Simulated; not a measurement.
**Si₆N: density, localisation and related maps**

```yaml
crystal:
  lattice:
    - [6.08552, 0.00000, 0.00000]
    - [0.00000, 6.08552, 0.00000]
    - [0.00000, 0.00000, 6.08552]
  atoms:
    - { symbol: Si, position: [0.00000, 0.00000, 0.28599] }
    - { symbol: Si, position: [0.00000, 0.00000, 0.71401] }
    - { symbol: Si, position: [0.28599, 0.00000, 0.00000] }
    - { symbol: Si, position: [0.71401, 0.00000, 0.00000] }
    - { symbol: Si, position: [0.00000, 0.28599, 0.00000] }
    - { symbol: Si, position: [0.00000, 0.71401, 0.00000] }
    - { symbol: N, position: [0.50000, 0.50000, 0.50000] }
```

Space group Pm-3m; a structure generated by program, which may or may not match a known phase; spin-polarised.

These are results of DFT PBE, scalar-relativistic, plane waves, PAW, not measurements.

Core electrons are frozen (PAW), and the valence fields are smoothed inside the atomic spheres.

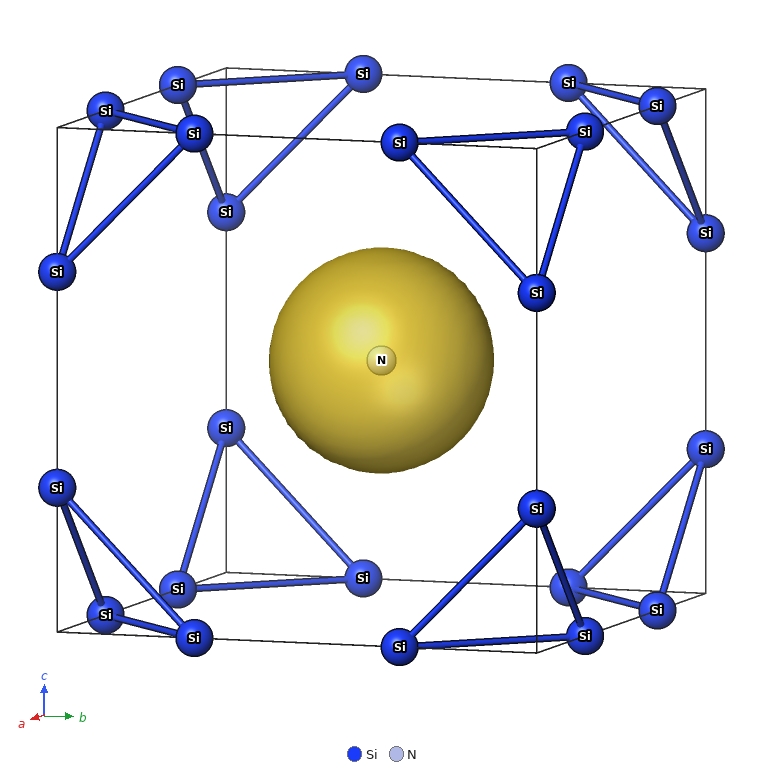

Figure 1. Isosurface of the spin density (up minus down) at +0.03 e/Å³ (yellow), seen slightly off an axis. Sticks mark near contacts.

**Where is the spin, and how is it ordered?**

The largest spin moments sit on N: +2.7 μB in one cell of 7 atoms: parallel main moments, as they must be, since the calculation's own cell holds one magnetic site. The cell of the calculation (7 atoms) carries 2.4 μB of net spin moment.

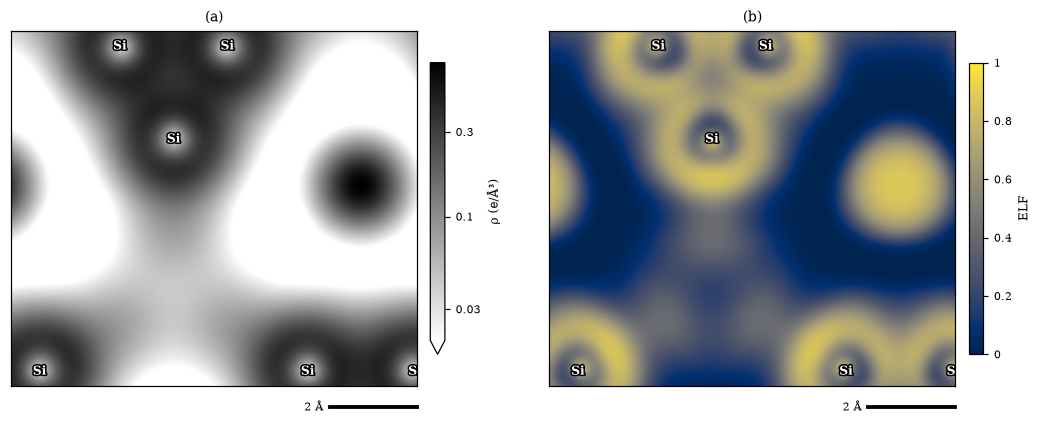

Figure 2. (a) valence pseudo-density; (b) electron localisation function on the (111) plane of the conventional cell.

**Interpret the plot.**

The plane passes through Si nuclei. Atoms just off the plane (N, 0.8 Å away) can leave unmarked features too. Si–Si (2.46 Å): ρ is about 0.42 e/Å³ halfway; the ELF peaks at about 0.70 between the atoms. Between the atoms the lowest density in this plane is 0.005 e/Å³.

**How much charge does the calculation move between the atoms?**

Electrons move from Si towards N. Bader charges: Si +0.04 and N −0.21 e.

**Does the calculation give a band gap?**

It is gapless in this calculation (a metal or semimetal).

Run time: the run behind this (7 atoms in its input, 3 SCF iterations) needed 3.3 min on one thread of Intel Xeon at 2.5 GHz (Skylake/Cascade Lake), with a peak memory of 0.83 GiB. Command: `dft run input.yaml --threads 1 --pin off --max-ram 2560MiB --backend cpu --events-out ev --progress --plain --runs-dir out`. The host was shared, so the time is rough. The program was a development build.
